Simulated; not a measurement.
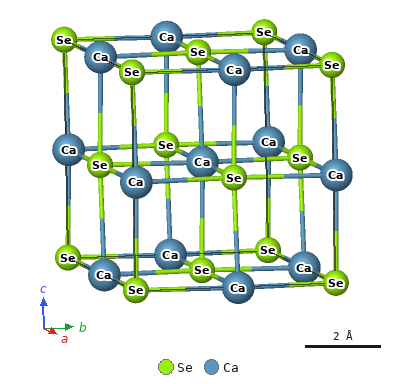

Ball-and-stick representation of a periodic structure, projected slightly off an axis. The parallelepiped is the drawn cell (a repeat of the simulation cell). Cell: a = 5.55 Å, b = 5.68 Å, c = 5.92 Å, α = 91.05°, β = 93.02°, γ = 88.89°.

About the cell: it is a generated cell, made by putting these elements into a known structure type (the compound may or may not exist in this form), with the atoms shaken, and it is unrelaxed. The program was used for an electronic-structure calculation on it.

Question: Caption:

Answer: Formula: CaSe. Apart from translations it has no symmetry (space group P1). It is a distorted form of a face-centred cubic structure, space group Fm-3m (No. 225) within 0.45 Å: rock salt (NaCl type). It has 8 atoms to the cell (4 Ca, 4 Se). Each Se has six Ca in a distorted octahedral arrangement at about 2.7 to 3.0 Å. Each Ca is bonded to six Se in a distorted octahedral arrangement at about 2.7 to 3.0 Å. The bonds build a three-dimensional framework.

Calculation details: DFT, PAW plane waves, r2SCAN; a cutoff energy of 500 eV, k-points about 0.38 Å⁻¹ apart, cold smearing of 0.029 eV, no spin polarisation.

Question: Does it come out as a metal, or with a gap?

Answer: A semiconductor at this level, with a gap of 2.32 eV on the k-mesh.

Question: Predict the Bader charges.

Answer: Ca +1.46 e; Se -1.46 e.

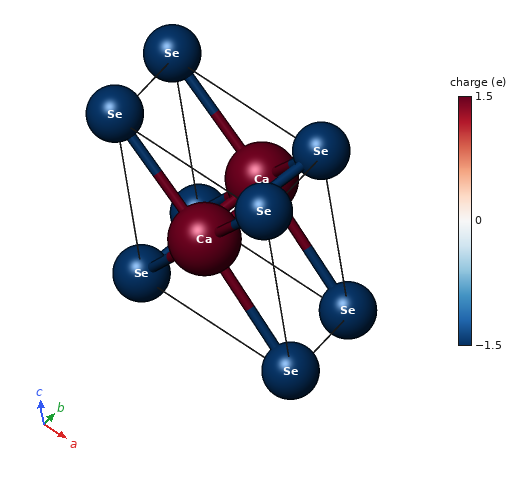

The atoms coloured by those charges. The run's cell of 2 atoms is drawn in a reduced setting, so axes and origin can differ from the first picture.

Question: Has the structure come to rest?

Answer: No. The largest force is 0.78 eV/Å. The pressure is 8.5 GPa, so the cell would expand. The stress isn't hydrostatic: its largest component is 14.3 GPa in size.

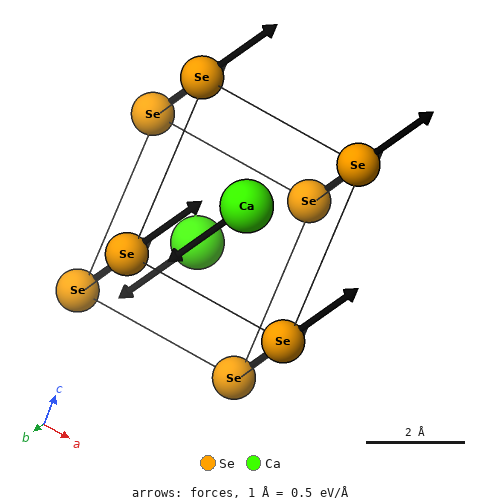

The forces as arrows. The run's cell of 2 atoms is drawn in a reduced setting, so axes and origin can differ from the first picture.

The run behind this (2 atoms in its input) took 30 s on one thread (processor not recorded). The program was a development build.
